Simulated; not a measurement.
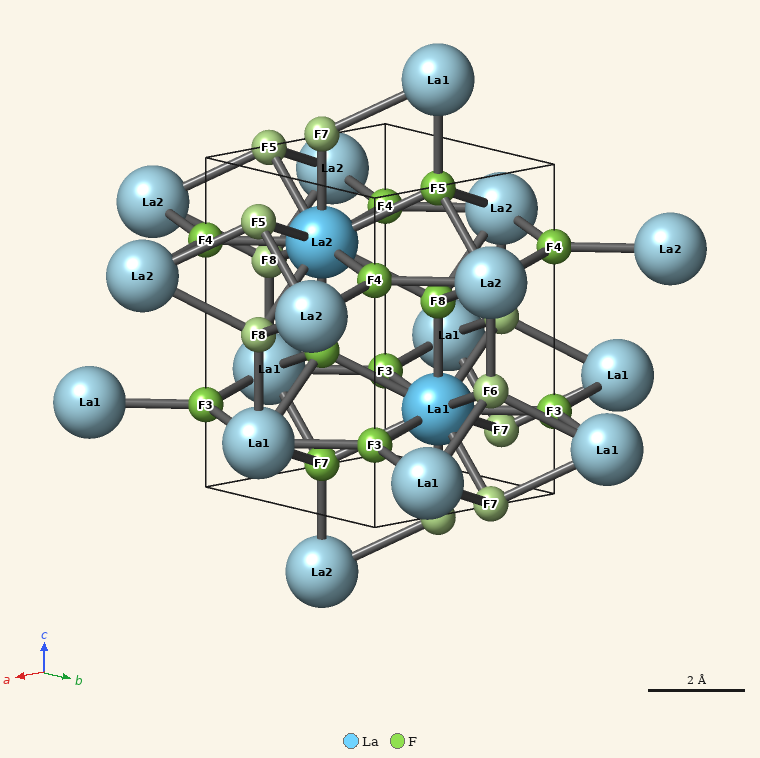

*The structure (ball-and-stick view of the cell of the calculation, seen at an oblique angle; neighbours outside the cell are drawn fainter; atoms are numbered from 1 in the order of the input).*

LaF$_{3}$: density-of-states calculation (part 1 of 2)

System: LaF$_{3}$ (P6₃/mmc, 8 atoms in the cell).
Method: DFT PBE, spin-orbit coupling, plane waves, PAW.

Figures and captions count atoms from 1; the log counts them from 0 in places.

## Log
```
La: projections on atomic orbitals take those of the free atom [Kr 4d10] 4f0 5s2 5p6 5d1 6s2, of charge +0.00 (hamiltonian.pseudopotentials.projection_atoms); the dataset's partial waves leave at most 8.5e-6 of an orbital's norm unspanned inside its sphere
Engine: dft, aarch64-unknown-linux-gnu
Pseudopotentials: kind: paw_fr
Pseudopotential: La, paw_fr, valence charge 11, recommended cutoff 420 eV (normal), La.paw#standard-fr
Pseudopotential: F, paw_fr, valence charge 7, recommended cutoff 420 eV (normal), F.paw#standard-fr
Functional definition: PBE
  parameter kappa = 0.804
  parameter beta = 0.06672455060314922
  exchange = pbe_x(kappa = kappa, mu = beta*pi^2/3)
  correlation = pbe_c(beta = beta)
non-collinear run that drives no moment, with spin-orbit: no starting moment large enough to seed its density (crystal.atoms[].spin), no starting occupations that ask for one, no magnetisation constraint and no magnetic field, so the semilocal B_xc is pinned to zero
Crystal: 8 atoms, lattice volume = 112.713 Å³
Basis set: ecut = 420 eV, 2179 PW (Γ), exchange–correlation on 60×60×100 points (8 copies of the dense FFT grid, shifted against one another)
Bands: 80, of which v1, the nominal top of the filled ones, is band 64 counted from 1 (63 counted from 0)
Symmetry: 24 space group operations + 24 with time reversal
Magnetic group: BNS 194.264 (UNI 1494), of the structure as read, at distance tolerance 4.8e-5 Å
k-points: 30 of 256
Projection manifold: j_resolved (fully-relativistic pseudo-atomic orbitals)
Non-local potential: La, projectors of the file, l = 0: 3, l = 1: 4, l = 2: 4, l = 3: 6
Non-local potential: F, projectors of the file, l = 0: 2, l = 1: 4, l = 2: 2
PAW form: soft (Blöchl's): semilocal exchange-correlation on the pseudo side does not see the compensation charge
PAW one-centre angular grid: La, 590 points (default); XC on 64 Gauss nodes
PAW one-centre angular grid: F, 110 points (default); XC on 64 Gauss nodes
Initial density: superposition of atomic densities (chi_scale 0.1, normalization cell, long waves kept (reshape's long-wave potential 0.00 eV rms))
Initial wavefunctions: pseudopotential atomic-orbital guess
Functional: x = pbe(κ = 0.804, μ = 0.2195149727645171), c = pbe(β = 0.06672455060314922)
SCF iter   1: F=—  HF=-17381.156944 eV  |F-HF|=—  |Δ(HF+E_count)|=         —  Δρ=1.32e-1  dr2=2.17e1  dr2_m=0.00e0 (ungated)  ethr=3.10e-3  |M|=0.00e0 ∫|m|=0.00e0 μB  |m|>n=0.0e0 m-floor=0.0e0 τ_xc=0.0e0  β_m=0.30  ⟨swp⟩=4.2  Hψ=5435  notcnv=0
preconditioner: auto → Resta (q_TF=auto, 2.483 Å⁻¹)  ε∞=8.5  [insulator: Δε(μ)=1.646 eV  Ē_g=9.893 eV  σ=0.050 eV  W_gap=1.00  n_scr=34 (ndim 8)  ℏωp=27.1 eV  f_vac=0.000  D(μ)=0.00/eV (n_scr^D=0)  ε∞_Penn≈8.5]
spin=Noncollinear: Resta preconditioning applied to the charge; magnetization (m_x, m_y, m_z) channels mix plain (no charge-response kernel on spin).
SCF iter   2: F=—  HF=-17377.718984 eV  |F-HF|=—  |Δ(HF+E_count)|=    3.44e0  Δρ=3.09e-2  dr2=1.80e0  dr2_m=0.00e0 (ungated)  ethr=3.10e-3  |M|=0.00e0 ∫|m|=0.00e0 μB  |m|>n=0.0e0 m-floor=0.0e0 τ_xc=0.0e0  β_m=0.33  ⟨swp⟩=3.0  Hψ=2744  notcnv=0  defer=16
SCF iter   3: F=—  HF=-17377.516888 eV  |F-HF|=—  |Δ(HF+E_count)|=   2.02e-1  Δρ=2.08e-2  dr2=8.35e-1  dr2_m=0.00e0 (ungated)  ethr=2.82e-3  |M|=0.00e0 ∫|m|=0.00e0 μB  |m|>n=0.0e0 m-floor=0.0e0 τ_xc=0.0e0  β_m=0.67  ⟨swp⟩=2.0  Hψ=1424  notcnv=0  defer=16
SCF iter   4: F=—  HF=-17377.348511 eV  |F-HF|=—  |Δ(HF+E_count)|=   1.68e-1  Δρ=8.65e-3  dr2=6.70e-2  dr2_m=0.00e0 (ungated)  ethr=1.30e-3  |M|=0.00e0 ∫|m|=0.00e0 μB  |m|>n=0.0e0 m-floor=0.0e0 τ_xc=0.0e0  β_m=0.65  ⟨swp⟩=4.3  Hψ=2749  notcnv=0  defer=16
SCF iter   5: F=—  HF=-17377.348431 eV  |F-HF|=—  |Δ(HF+E_count)|=   7.99e-5  Δρ=3.83e-3  dr2=1.94e-2  dr2_m=0.00e0 (ungated)  ethr=1.05e-4  |M|=0.00e0 ∫|m|=0.00e0 μB  |m|>n=0.0e0 m-floor=0.0e0 τ_xc=0.0e0  β_m=0.81  ⟨swp⟩=2.2  Hψ=2511  notcnv=0  defer=22
SCF iter   6: F=—  HF=-17377.354387 eV  |F-HF|=—  |Δ(HF+E_count)|=   5.96e-3  Δρ=1.01e-3  dr2=1.71e-3  dr2_m=0.00e0 (ungated)  ethr=3.03e-5  |M|=0.00e0 ∫|m|=0.00e0 μB  |m|>n=0.0e0 m-floor=0.0e0 τ_xc=0.0e0  β_m=0.82  ⟨swp⟩=2.0  Hψ=2389  notcnv=0  defer=18
SCF iter   7: F=—  HF=-17377.355629 eV  |F-HF|=—  |Δ(HF+E_count)|=   1.24e-3  Δρ=4.77e-4  dr2=2.99e-4  dr2_m=0.00e0 (ungated)  ethr=2.67e-6  |M|=0.00e0 ∫|m|=0.00e0 μB  |m|>n=0.0e0 m-floor=0.0e0 τ_xc=0.0e0  β_m=0.91  ⟨swp⟩=2.5  Hψ=2089  notcnv=0  defer=18
SCF iter   8: F=—  HF=-17377.356034 eV  |F-HF|=—  |Δ(HF+E_count)|=   4.05e-4  Δρ=1.59e-4  dr2=3.06e-5  dr2_m=0.00e0 (ungated)  ethr=4.67e-7  |M|=0.00e0 ∫|m|=0.00e0 μB  |m|>n=0.0e0 m-floor=0.0e0 τ_xc=0.0e0  β_m=0.95  ⟨swp⟩=2.0  Hψ=1914  notcnv=0  defer=18
SCF iter   9: F=—  HF=-17377.355691 eV  |F-HF|=—  |Δ(HF+E_count)|=   3.43e-4  Δρ=3.24e-5  dr2=1.00e-6  dr2_m=0.00e0 (ungated)  ethr=4.78e-8  |M|=0.00e0 ∫|m|=0.00e0 μB  |m|>n=0.0e0 m-floor=0.0e0 τ_xc=0.0e0  β_m=0.98  ⟨swp⟩=2.0  Hψ=2156  notcnv=0  defer=18
SCF iter  10: F=-17377.355691 eV  HF=-17377.355691 eV  |F-HF|=1.63e-8  |Δ(HF+E_count)|=   3.30e-8  Δρ=5.24e-6  dr2=4.03e-8  dr2_m=0.00e0 (ungated)  ethr=1.56e-10  |M|=0.00e0 ∫|m|=0.00e0 μB  |m|>n=0.0e0 m-floor=0.0e0 τ_xc=0.0e0  ⟨swp⟩=13.4  Hψ=9673  notcnv=0
SCF 1 converged in 10 iterations: F = -17377.355691 eV  dr2 = 4.03e-8
  greatest PAW one-centre occupation: 0.974 electrons in one spin orbital (limit 2), on the La atom at site 1 (counted from 0), in its partial waves of l = 0
```

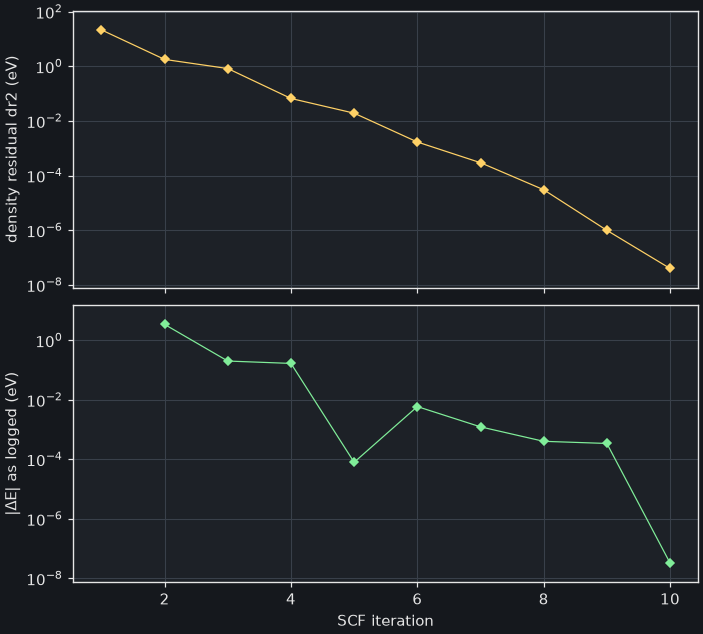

*Convergence of the self-consistent field: density residual dr2 and size of the energy change against the SCF iteration.*

The residual falls at every step.

```
SCF converged after 10 iterations
Magnetization: |M| = 0.0000 μB,  M = (+0.0000, +0.0000, +0.0000) μB
Absolute magnetization: 0.0000 μB (∫|m|)
  site 0: m = (+0.0000, +0.0000, +0.0000) μB, |m| = 0.0000 μB  (R = 1.00 Å)
  site 1: m = (+0.0000, +0.0000, +0.0000) μB, |m| = 0.0000 μB  (R = 1.00 Å)
  site 2: m = (+0.0000, +0.0000, +0.0000) μB, |m| = 0.0000 μB  (R = 1.00 Å)
  site 3: m = (+0.0000, +0.0000, +0.0000) μB, |m| = 0.0000 μB  (R = 1.00 Å)
  site 4: m = (+0.0000, +0.0000, +0.0000) μB, |m| = 0.0000 μB  (R = 1.00 Å)
  site 5: m = (+0.0000, +0.0000, +0.0000) μB, |m| = 0.0000 μB  (R = 1.00 Å)
  site 6: m = (+0.0000, +0.0000, +0.0000) μB, |m| = 0.0000 μB  (R = 1.00 Å)
  site 7: m = (+0.0000, +0.0000, +0.0000) μB, |m| = 0.0000 μB  (R = 1.00 Å)
Free energy (F): -17377.355691 eV
Harris-Foulkes:  -17377.355691 eV  (|F-HF|=1.63e-8)
Internal energy: -17377.355691 eV  (E = F + TS)
E sigma→0 (E₀):  -17377.355691 eV
Fermi energy:    8.741049 eV
--- Per-component energies (eV) ---
  E_band       = -186.442032
  E_kinetic    = 1621.901461
  E_local      = -3828.344586  (includes V_loc(G=0)·N_el)
  E_nonlocal   = 631.454215
  E_hartree    = 1412.521208
  E_xc         = -759.348476
  E_vxc        = -910.962198  (∫ρ·V_xc dr)
  E_paw        = -12046.709447  (= ΣΔE_a)
  E_vpaw       = -525.548038  (= ΣTr[D̂ρ^β])
  E_aug_tail   = 0.012312  (compensation charges beyond the density's cutoff)
  E_ewald      = -4408.842378
  E_smearing   = -0.000000  (= −TS)
  E_closure    = -0.000000  (closes the sum)
  Σ components = -17377.355691   (vs F -17377.355691, Δ=0.00e0)
--- Forces (eV/Å), atoms counted from 1 ---
  atom   1  La    -0.00000000    -0.00000000     0.00000000
  atom   2  La     0.00000000     0.00000000     0.00000000
  atom   3  F      0.00000000     0.00000000     0.00000000
  atom   4  F      0.00000000    -0.00000000     0.00000000
  atom   5  F      0.00000000     0.00000000     0.00053621
  atom   6  F      0.00000000    -0.00000000     0.00053621
  atom   7  F      0.00000000    -0.00000000    -0.00053621
  atom   8  F     -0.00000000     0.00000000    -0.00053621
  max |Σ_I F_I| component: 1.39e-17 eV/Å
--- Stress (GPa, compression-positive) ---
        0.004921      -0.000000      -0.000000
       -0.000000       0.004921       0.000000
       -0.000000       0.000000       0.005489
  P = ⅓ Tr σ = 0.0051 GPa (0.051 kbar)
--- Band table (eV; the first three rows and the last of 30) ---
  k-point 0: bands = ["-23.1137", "-23.1137", "-23.0324", "-23.0324", "-14.6350", "-14.6350", "-14.6055", "-14.6055", "-14.3299", "-14.3299", "-14.0694", "-14.0694", "-13.7169", "-13.7169", "-13.5521", "-13.5521", "-8.2944", "-8.2944", "-8.1652", "-8.1652", "-5.9201", "-5.9201", "-5.8896", "-5.8896", "-5.8380", "-5.8380", "-5.5155", "-5.5155", "2.6635", "2.6635", "2.6861", "2.6861", "2.8262", "2.8262", "2.8782", "2.8782", "2.9984", "2.9984", "3.7625", "3.7625", "3.9432", "3.9432", "3.9794", "3.9794", "4.0314", "4.0314", "4.4046", "4.4046", "4.9161", "4.9161", "5.0914", "5.0914", "5.1459", "5.1459", "5.1841", "5.1841", "5.2256", "5.2256", "5.4275", "5.4275", "5.5341", "5.5341", "5.8811", "5.8811", "11.6655", "11.6655", "11.6910", "11.6910", "11.7207", "11.7207", "11.7257", "11.7257", "11.7284", "11.7284", "11.7693", "11.7693", "11.9288", "11.9288", "11.9522", "11.9522"]
  k-point 1: bands = ["-23.1020", "-23.1020", "-23.0445", "-23.0445", "-14.6395", "-14.6395", "-14.6148", "-14.6148", "-14.2895", "-14.2895", "-14.1128", "-14.1128", "-13.6842", "-13.6842", "-13.5635", "-13.5635", "-8.2756", "-8.2756", "-8.1834", "-8.1834", "-5.9082", "-5.9082", "-5.8520", "-5.8520", "-5.8501", "-5.8501", "-5.5887", "-5.5887", "2.6734", "2.6734", "2.6979", "2.6979", "2.7815", "2.7815", "2.8253", "2.8253", "3.2618", "3.2618", "3.9651", "3.9651", "4.0813", "4.0813", "4.0997", "4.0997", "4.1344", "4.1344", "4.3605", "4.3605", "4.7267", "4.7267", "4.8437", "4.8437", "4.9291", "4.9291", "5.2549", "5.2549", "5.3349", "5.3349", "5.3886", "5.3886", "5.5137", "5.5137", "5.5890", "5.5890", "11.6673", "11.6673", "11.6853", "11.6853", "11.6986", "11.6986", "11.7126", "11.7126", "11.7549", "11.7549", "11.7736", "11.7736", "11.9421", "11.9421", "11.9492", "11.9492"]
```

Timing: the PBE single point with spin-orbit coupling behind this (8 atoms in its input) took 28 s on 4 threads of Arm Neoverse V1, with a peak memory of 1.1 GiB. Command: `dft run input.yaml --threads 4 --pin off --max-ram 8192MiB --backend cpu --events-out ev --progress --plain --runs-dir out`. The host was shared with other jobs. The program was a development build.
